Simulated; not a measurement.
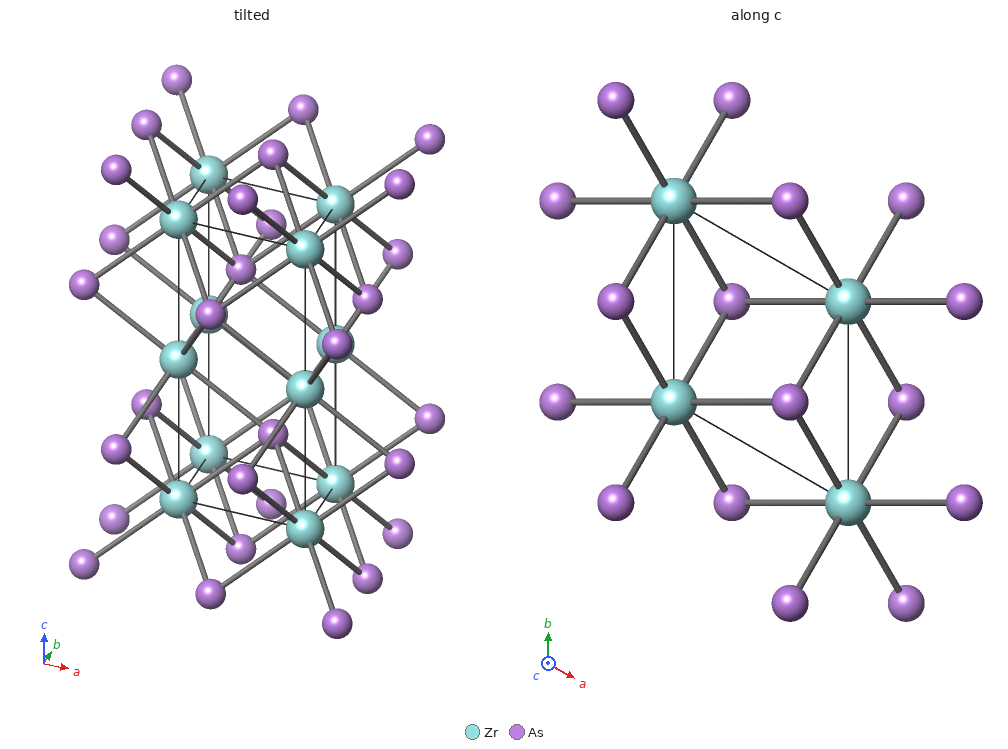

We look at a ball-and-stick model of the crystal slightly off an axis and along the c axis. The parallelepiped is the conventional unit cell. Some atoms of the next cells are drawn as well. Cell: a = 3.81 Å, b = 3.81 Å, c = 6.66 Å, α = 90.00°, β = 90.00°, γ = 120.00°.

The cell started as a structure type filled with these elements by a generator (whether the compound takes this form wasn't checked). Earlier steps of the study may have refined or changed the cell and positions. It was run through an electronic-structure code as a DFT input.

What is this?

The material is ZrAs. Space group P6_3/mmc (No. 194), lattice primitive hexagonal. Type of structure: nickel arsenide (NiAs) type. In the cell are 2 Zr, 2 As, which makes 2 formula units. The neighbours of Zr are six As in an octahedral arrangement at about 2.8 Å. Each As atom has six Zr in a distorted trigonal prismatic arrangement at about 2.8 Å around it. Some metal-metal contacts may not be counted. The bonds build a three-dimensional framework.

Computed with DFT PBE, scalar-relativistic, plane waves, PAW. Settings: cutoff 420 eV, k-grid 12×12×8, Gaussian smearing of 0.1 eV, no spin polarisation.

Classify it as metallic or gapped, with the value.

No gap: in this calculation bands cross the Fermi level.

How are the electrons shared out in a Bader analysis?

Zr +1.50 e; As -1.50 e.

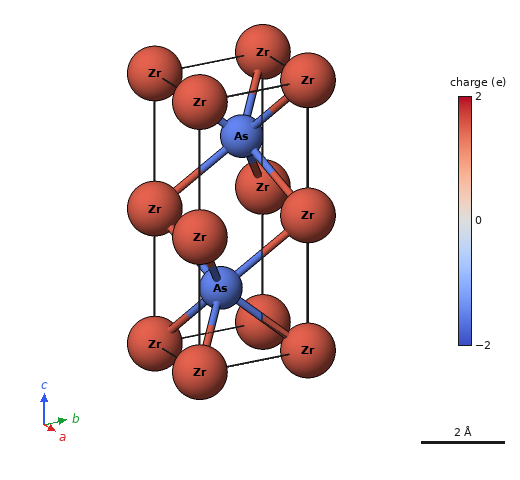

The atoms coloured by those charges. The run's cell of 4 atoms is drawn.

Is the structure relaxed at this level of theory?

Yes. All forces vanish to within 0.01 eV/Å. The pressure is 0.0 GPa, close to zero.

The PBE single point behind this (4 atoms in its input) took 79 s (wall time) on one thread of Arm Neoverse V1, with a peak memory of 0.57 GiB. The command was `dft run input.yaml --threads 1 --pin off --max-ram 2048MiB --backend cpu --events-out ev --progress --plain --runs-dir out`. The host was shared, so the time is rough. The program was a development build.
